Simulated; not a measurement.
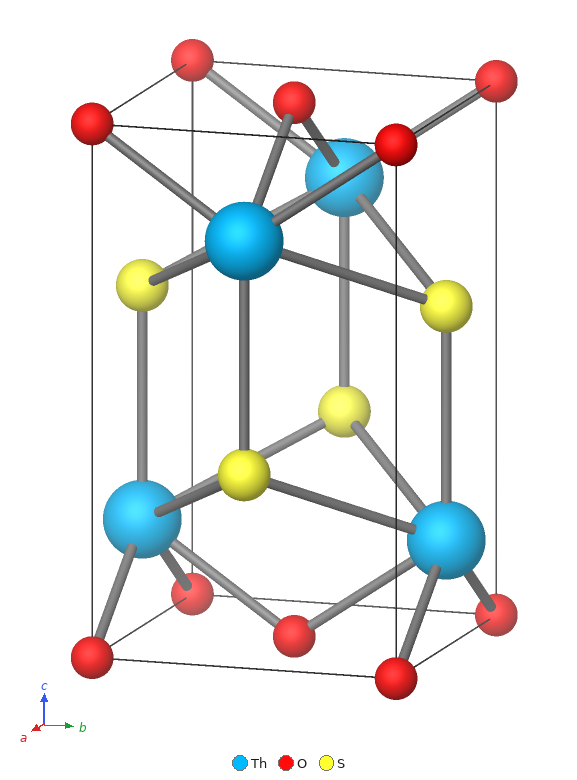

Ball-and-stick representation of a periodic structure, projected slightly off an axis. The edges of the conventional unit cell are marked. Cell: a = 3.98 Å, b = 3.98 Å, c = 6.78 Å, α = 90.00°, β = 90.00°, γ = 90.00°.

The structure was taken from a structure type known for this compound. Earlier steps of the study may have refined or changed the cell and positions. It went into a calculation with the program.

### In words:

The solid is ThSO. Space group: P4/nmm (No. 129). Lattice: primitive tetragonal. The structure type is PbFCl type. It has 6 atoms to the cell (2 Th, 2 S, 2 O). Th is surrounded by five S and four O (about 3.0 Å to S, 2.4 Å to O). The O atoms are each bonded to four Th in a tetrahedral arrangement at about 2.4 Å. S is linked to five Th at about 3.0 Å. The bonds build a three-dimensional framework.

Method used: unnamed code, DFT PBE, scalar-relativistic, plane waves, PAW. It ran with a 420 eV plane-wave basis, k-points on a 6×6×4 grid, Gaussian smearing of 0.05 eV, no spin polarisation.

### How large a gap does the method give, if there is one?

A semiconductor at this level, with a gap of 1.12 eV, direct.

### What net charge does each kind of atom have (Bader)?

Th +2.51 e; S -1.19 e; O -1.31 e.

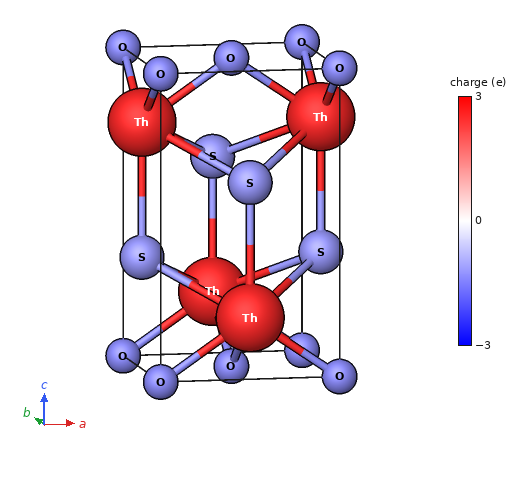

The atoms coloured by those charges. The run's cell of 6 atoms is drawn.

### Is this the optimised geometry for these settings?

Yes. The largest force is 0.01 eV/Å. The pressure is 0.0 GPa, close to zero.

The PBE single point behind this (6 atoms in its input) needed 16 s (wall time) on 4 threads of Arm Neoverse V2, with a peak memory of 0.62 GiB. Command: `dft run input.yaml --threads 4 --pin off --max-ram 8192MiB --backend cpu --events-out ev --progress --plain --runs-dir out`. The host was shared with other jobs. The program was a development build.
